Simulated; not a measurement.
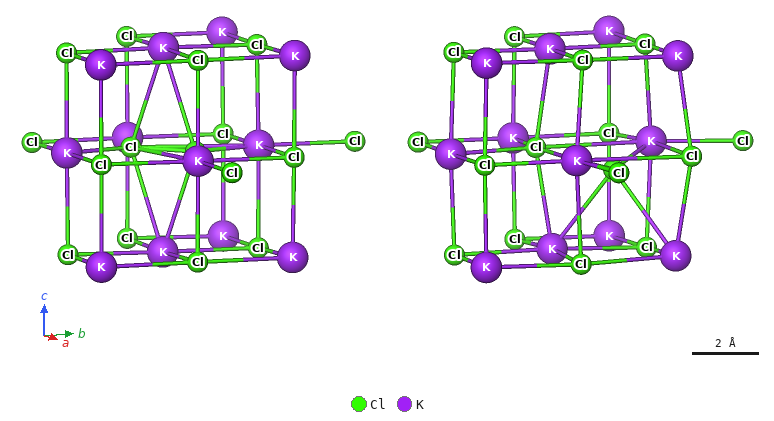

Two geometries of a defect cell of composition Cl33K32, drawn at one scale. One is the start of a relaxation, the other its converged end. The picture is a ball-and-stick view of the atoms within 5.8 Å of the atom that moves most (axes of the cell of the calculation (origin shifted)), seen slightly off an axis.

Theory: DFT, PBEsol, PAW, plane waves. Settings: plane-wave cutoff 420 eV; k-point mesh 1 × 1 × 1; mesh shifted by (0.25, 0.25, 0.25); collinear spin; atoms relaxed in a fixed cell; force threshold 0.03 eV/Å; at most 80 steps.

Which of the two is the end point?

The right one is the relaxed one. Over 11 geometry steps the energy falls by 1.979 eV per cell of the calculation. Largest force component: 2.9 eV/Å at the start, 0.019 eV/Å at the end. The atom that moves furthest is a Cl atom (1.18 Å along [3 3 −2]). By element the largest moves are Cl 1.18 Å, K 0.52 Å. The cell doesn't change. Among the contacts that change: Cl–K 4.525 → 3.311 Å, Cl–K 3.334 → 4.208 Å, Cl–K 3.121 → 3.781 Å, Cl–Cl 3.344 → 2.696 Å. New near contacts form, among them: Cl–K (4.53 → 3.31 Å). Bond angles that change, for instance: Cl–K–Cl 161.5° → 127.3°, K–Cl–K 125.9° → 156.1°, K–Cl–K 126.3° → 102.4°.

Time and hardware: the PBEsol relaxation behind this (65 atoms in its input) took 14 s on one NVIDIA GB200 GPU, with 8 threads of Arm Neoverse V2. Command: `dft run in.yaml --threads 8 --pin off --max-ram 118750MiB --runs-dir r --events-out ev --progress --plain --backend cuda --devices 0, --max-vram 170GiB`. The host was shared, and the program was a development build.
